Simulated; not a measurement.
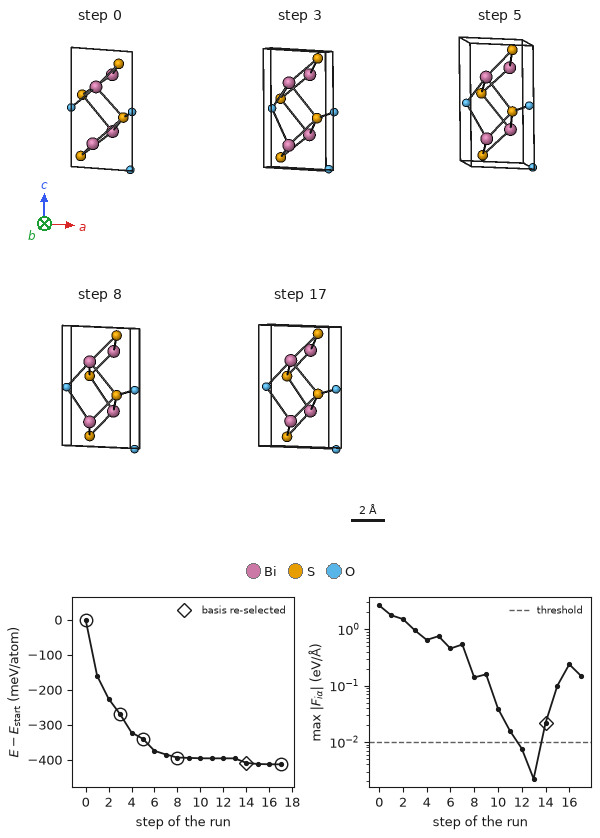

Frames of a relaxation of solid Bi2S2O (built on the Li2H2Pd-139 type type), marked on the history of the run. Style: ball-and-stick. Shown: the cell of the calculation, reduced to other axes, along the b axis. Lengths and directions refer to the drawn axes.

Case: shaken.

The calculation used DFT, PBEsol, plane waves, PAW. (plane-wave cutoff 420 eV; k-point mesh 6 × 6 × 6; occupations fermi dirac; smearing width 0.05 eV; no spin polarisation; cell and atoms relaxed; force threshold 0.01 eV/Å; at most 120 steps)

What happens along the run?

The run was cut off at its time limit before the relaxation converged, so the last structure is only a point on the way. The energy falls by 413 meV per atom in 16 accepted moves (17 points after the start). The largest force component goes from 2.6 to 0.15 eV/Å. Pressure: 9.01 GPa at the start and 0.29 GPa at the end. At 1 point the geometry stayed and the basis and grid were re-selected for the new cell (energy shift of 12.8 meV per atom at most each time). The largest move relative to the cell is that of an S atom, 0.84 Å roughly along +a. Largest moves by element: S 0.84 Å, Bi 0.63 Å, O 0.34 Å. The volume changes by +16.2 %, with a 3.910 → 4.371 Å (+11.8 %), b 6.953 → 6.844 Å (−1.6 %), c 7.709 → 7.806 Å (+1.3 %), α 73.4° → 74.6°, β 89.8° → 90.1°, γ 75.4° → 89.3°. Some distances before and after: Bi–S 2.505 → 3.507 Å, Bi–S 2.598 → 3.522 Å, Bi–S 2.680 → 3.463 Å, O–S 2.363 → 3.143 Å. Near contacts open: Bi–S (2.51 → 3.51 Å), Bi–S (2.60 → 3.52 Å). Bond angles that change, for instance: Bi–Bi–S 104.3° → 78.9°, O–S–Bi 80.6° → 103.4°, Bi–S–O 84.4° → 103.0°. The space group stays P1 (No. 1). Cost: 25 min on 2 threads of Arm Neoverse V1, with other jobs on the host, peak memory 1.2 GiB. Energy changes below include the shifts from bases selected anew. From step 0 to 3: Bi atoms move most (0.45 Å), volume +6.7 %, energy −269 meV per atom. From step 3 to 5: an O atom moves most (0.36 Å), volume −0.8 %, energy −70.5 meV per atom. From step 5 to 8: an S atom moves most (0.37 Å), volume +6.4 %, energy −53.4 meV per atom. From step 8 to 17: a Bi atom moves most (0.12 Å), volume +3.2 %, energy −19.4 meV per atom.

```tsv
step	E − E(0), meV/atom	largest force component, eV/Å	pressure, GPa	volume, Å³/atom	note
0	0.00	2.6413	9.01	19.383	
1	-159.92	1.7719	-0.04	20.727	
2	-225.30	1.5137	-0.57	20.820	
3	-269.40	0.9573	1.39	20.676	
4	-321.75	0.6457	1.78	20.587	
5	-339.94	0.7528	1.85	20.514	
6	-374.14	0.4551	-0.52	21.315	
7	-384.60	0.5361	1.67	21.531	
8	-393.34	0.1397	0.21	21.823	
9	-394.18	0.1586	-0.05	21.939	
10	-395.39	0.0392	-0.12	22.010	
11	-395.55	0.0159	0.02	21.941	
12	-395.56	0.0077	-0.02	21.942	
13	-395.57	0.0022	0.00	21.933	
14	-408.35	0.0217	0.75	21.933	same geometry, new basis
15	-411.72	0.0999	0.39	22.153	
16	-412.44	0.2386	-0.30	22.510	
17	-412.71	0.1481	0.29	22.515
```
